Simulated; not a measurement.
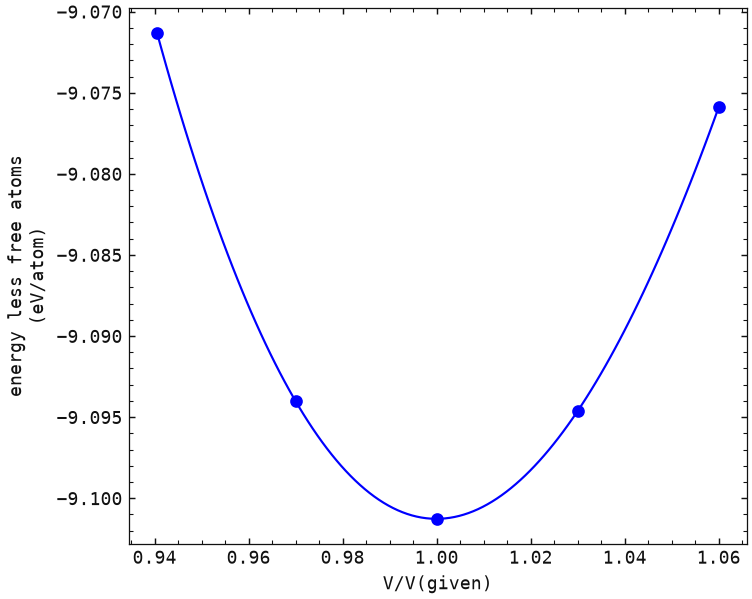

The figure shows the energy less free atoms against V/V(given) for C, space group Fd-3m (No. 227).

Starting cell:
```cif
data_structure
_symmetry_space_group_name_H-M 'P 1'
_symmetry_Int_Tables_number 1
_cell_length_a 2.5255
_cell_length_b 2.5255
_cell_length_c 2.5255
_cell_angle_alpha 60.000
_cell_angle_beta 60.000
_cell_angle_gamma 60.000
_cell_volume 11.39
loop_
_atom_site_label
_atom_site_type_symbol
_atom_site_fract_x
_atom_site_fract_y
_atom_site_fract_z
_atom_site_occupancy
C1 C 0.00000 0.00000 0.00000 1
C2 C 0.25000 0.25000 0.25000 1
```

Method: periodic Kohn-Sham DFT of a crystal at fixed atoms, scaled to the stated factor times the given cell; pressure positive in compression, energy less spherical unpolarised free atoms. Level: PBE.

| setting | value |
| --- | --- |
| method | all-electron LAPW |
| relativity | scalar |
| k mesh | 13×13×13 |
| occupations | Fermi–Dirac |
| smearing width | 0.05 eV |
| basis error target | 0.5 (meV/atom) |
| nucleus | Gaussian |

V(given) is 5.69 Å³/atom.

From this curve and the settings, what does the calculation give for the pressure at the same points?

The pressure falls from 29.8 GPa at V/V(given) 0.941 to −22.7 GPa at 1.060, and changes sign near 1.000.

| V/V(given) | pressure (GPa) |
| --- | --- |
| 0.941 | 29.8 |
| 0.970 | 14.0 |
| 1.000 | 0.0 |
| 1.030 | −12.1 |
| 1.060 | −22.7 |

Run times: 5 timed runs behind this (inputs of 2 atoms) needed 14 to 18 s of wall time each (median 17 s), on one thread (processor not recorded). Launch command: `dft run input.yaml --threads 1 --pin off --max-ram 2048MiB --backend cpu --events-out ev --progress --plain --runs-dir out`. The program was a development build.
